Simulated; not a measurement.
# TiO: what the fields show

Input

```
crystal:
  lattice:
    - [0.0, 2.4856450313, 2.4856450313]
    - [2.4856450313, 0.0, 2.4856450313]
    - [2.4856450313, 2.4856450313, 0.0]
  atoms:
    - { symbol: Ti, position: [0.0, 0.0, 0.0] }
    - { symbol: O, position: [0.25, 0.25, 0.25] }
hamiltonian:
  xc: pbe
  pseudopotentials: { kind: paw }
kpoints:
  mp_grid: { grid: [9, 9, 9] }
scf:
  occupations: { method: fermi_dirac, width: 0.05 }
output:
  forces: true
  stress: true
  eigenvalues: true
  write_density: true
  write_potential: true
  elf: true
  volumetric_format: npy
```

Command:

```sh
dft run input.yaml --threads 2 --pin off --max-ram 5632MiB --backend cpu --events-out ev --progress --plain --runs-dir out
```

Below, planes, directions and counts refer to the conventional cell (a = 4.97 Å, b = 4.97 Å, c = 4.97 Å, α = 90.00°, β = 90.00°, γ = 90.00°).

Space group F-43m; a generated structure, not necessarily the stable one; built by placing these elements on a known structure type; computed pressure about −23 GPa in this cell.

Method: Kohn-Sham DFT of a periodic cell, PBE, built-in PAW.

The density is the valence pseudo-density of a PAW calculation; it isn't the true density close to the nuclei.

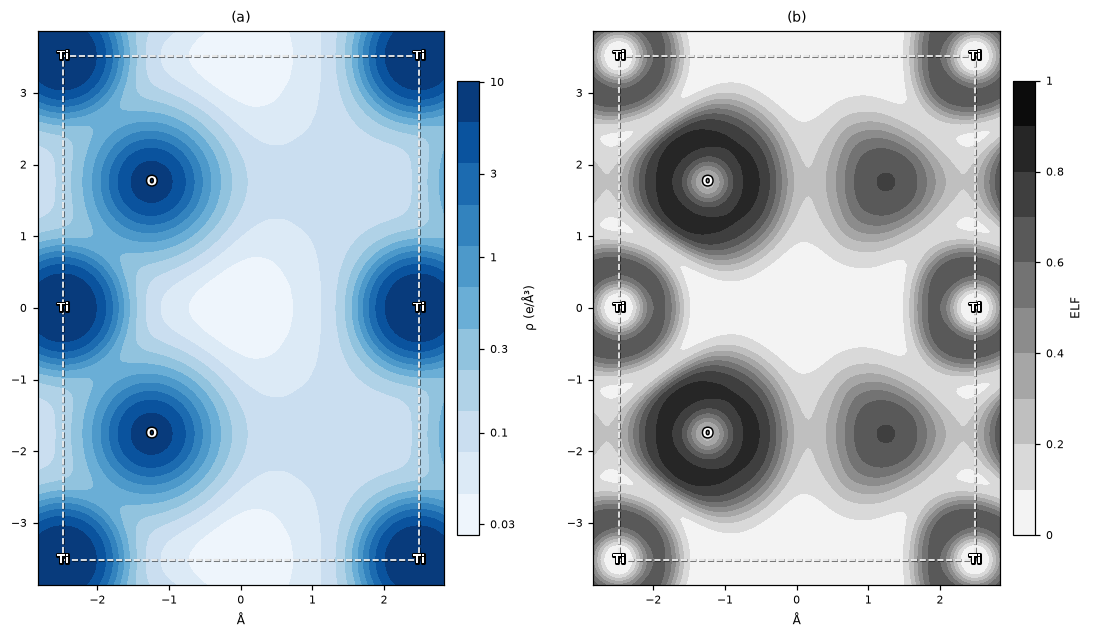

Figure 1. (a) valence charge density (pseudo); (b) electron localisation function on the (101) plane of the conventional cell.

**Read the bonding off the picture.**

Atoms in the plane: Ti and O. Ti–O (2.15 Å): ρ is about 0.44 e/Å³ halfway; the ELF peaks at about 0.85 in the valence shell of O, 0.6 Å from its nucleus, and is about 0.15 at the midpoint: no shared electron pair shows on this line. Between the atoms the lowest density in this plane is 0.03 e/Å³. The ELF has a maximum of about 0.70 in the space between the atoms, 2.1 Å from four Ti atoms, on no atom or two-centre bond. The features right at Ti lie inside the PAW spheres, where the map follows smoothed inner orbitals and isn't to be read closely.

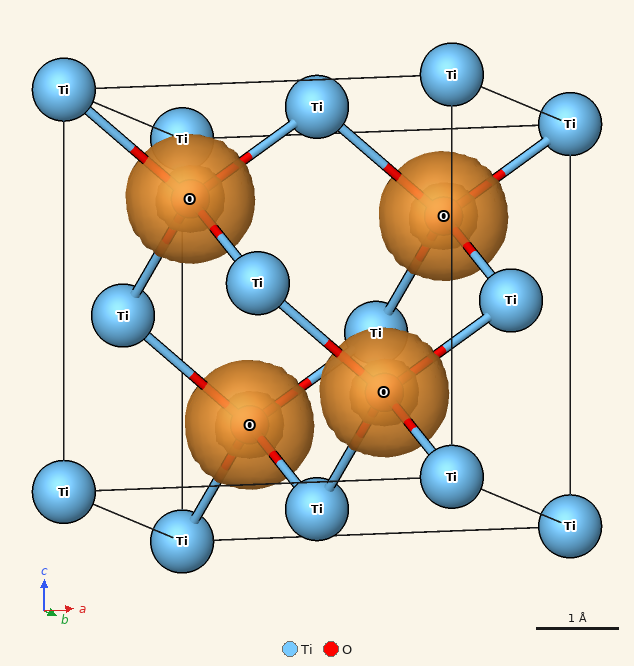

Figure 2. Isosurface of the ELF at 0.75 (orange), seen at an oblique angle. Only the valence region is drawn (cores and ρ < 0.01 e/Å³ removed). Sticks mark near contacts.

**Where are the electrons localised?**

The ELF exceeds this value in four regions wrapped around O (the valence shell of each), counted in one cell of 8 atoms. Any copies at cell faces, edges or corners count once.

**Metal or insulator at this level of theory?**

It has no gap at the Fermi level in this calculation; for some compounds with open d or f shells that is a failure of the functional, or of the magnetic order tried, and not a property.
